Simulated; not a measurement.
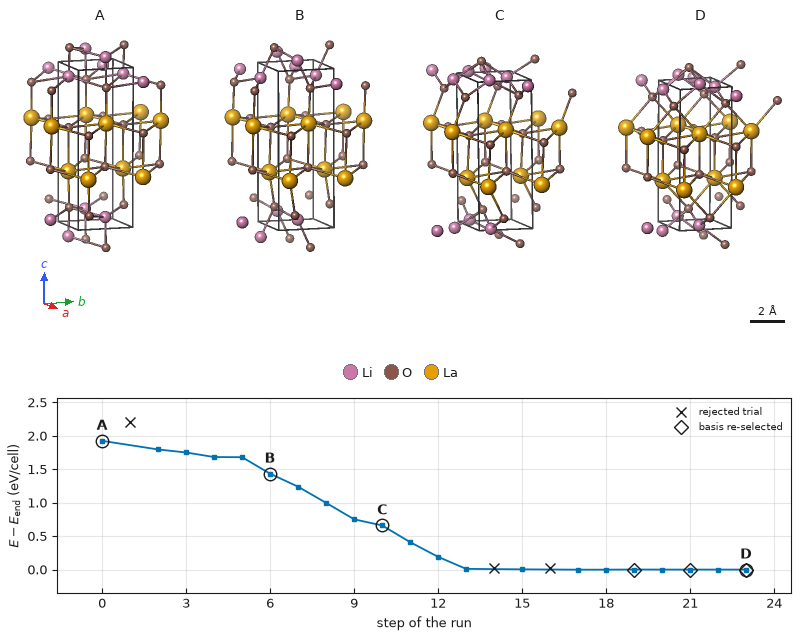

Frames of a relaxation of crystalline LiLaO2 (a generated structure, set up in P1), marked on the history of the run. A ball-and-stick model of the cell of the calculation, seen slightly off an axis.

Case: shaken.

The calculation used DFT, PBEsol, plane waves, PAW. Settings: plane-wave cutoff 420 eV; k-point mesh 6 × 6 × 2; occupations fermi dirac; smearing width 0.05 eV; no spin polarisation; cell and atoms relaxed; force threshold 0.01 eV/Å; at most 120 steps.

### Describe the path.

The energy falls by 1.926 eV per cell of the calculation in 17 accepted moves (23 points after the start). The largest force component goes from 2 to 0.0055 eV/Å. Pressure: 0.00 GPa at the start and 0.00 GPa at the end. The line search rejected the trial steps at points 1, 14, 16 of the run, counted from 0. At 3 points the geometry stayed and the basis and grid were re-selected for the new cell (energy shift of 2.3 meV per cell of the calculation at most each time). An O atom moves most relative to the cell: 1.22 Å along +b. By element the largest moves are O 1.22 Å, Li 0.52 Å, La 0.47 Å. The volume changes by −10.8 %, with a 3.439 → 3.660 Å (+6.4 %), b 3.476 → 3.299 Å (−5.1 %), c 9.668 → 8.536 Å (−11.7 %), α 90.4° → 90.0°, β 89.7° → 90.0°. Near-neighbour distances that change, for instance: Li–O 3.882 → 2.072 Å, Li–O 3.859 → 2.072 Å, La–O 4.108 → 2.420 Å, La–O 4.066 → 2.420 Å. New near contacts form: La–O (4.07 → 2.42 Å), La–O (4.11 → 2.42 Å), Li–O (3.86 → 2.07 Å), Li–O (3.88 → 2.07 Å). Bond angles that change, for instance: Li–O–La 178.4° → 84.3°, Li–O–La 175.9° → 84.3°, O–La–O 178.1° → 137.0°. The space group (tolerance 0.01 Å) goes from P1 (No. 1) to Pmmn (No. 59). Energy changes below include the shifts from bases selected anew. From step 0 to 6: Li atoms move most (0.51 Å), volume +1.6 %, energy −0.492 eV per cell of the calculation. From step 6 to 10: a Li atom moves most (0.68 Å), volume −6.6 %, energy −0.774 eV per cell of the calculation. From step 10 to 23: a Li atom moves most (0.56 Å), volume −6.0 %, energy −0.660 eV per cell of the calculation.

```tsv
step	E − E(0), meV/atom	largest force component, eV/Å	pressure, GPa	volume, Å³/atom	note
0	0.00	1.9855	0.00	14.442	
1	35.57	2.8883	-1.09	14.798	rejected
2	-16.12	0.5967	-0.05	14.560	
3	-21.79	0.2195	-0.39	14.619	
4	-30.28	0.2554	-0.27	14.669	
5	-30.59	0.7957	0.62	14.689	
6	-61.46	0.4312	0.14	14.671	
7	-85.79	0.4852	-0.02	14.641	
8	-116.00	0.4379	-0.67	14.464	
9	-146.72	0.6228	-1.09	14.108	
10	-158.16	0.7297	-1.27	13.699	
11	-189.43	0.3653	1.36	13.173	
12	-216.90	0.4054	2.75	12.813	
13	-239.38	0.1335	0.22	12.908	
14	-238.39	0.2527	-1.17	13.024	rejected
15	-240.26	0.2920	0.13	12.894	
16	-238.04	0.4013	-0.93	12.976	rejected
17	-240.87	0.0127	0.10	12.886	
18	-240.86	0.0041	0.03	12.893	
19	-240.57	0.0043	-0.08	12.893	same geometry, new basis
20	-240.71	0.0077	0.00	12.885	
21	-240.71	0.0078	0.00	12.885	same geometry, new basis
22	-240.72	0.0055	0.00	12.883	
23	-240.72	0.0055	0.00	12.883	same geometry, new basis
```

Cost: the PBEsol relaxation behind this (8 atoms in its input) took 2.1 min of wall time on 4 threads of Arm Neoverse V1, with a peak memory of 0.48 GiB. Command: `dft run input.yaml --threads 4 --pin off --max-ram 4608MiB --backend cpu --events-out ev --progress --plain --runs-dir out`. The host was shared, and the program was a development build.
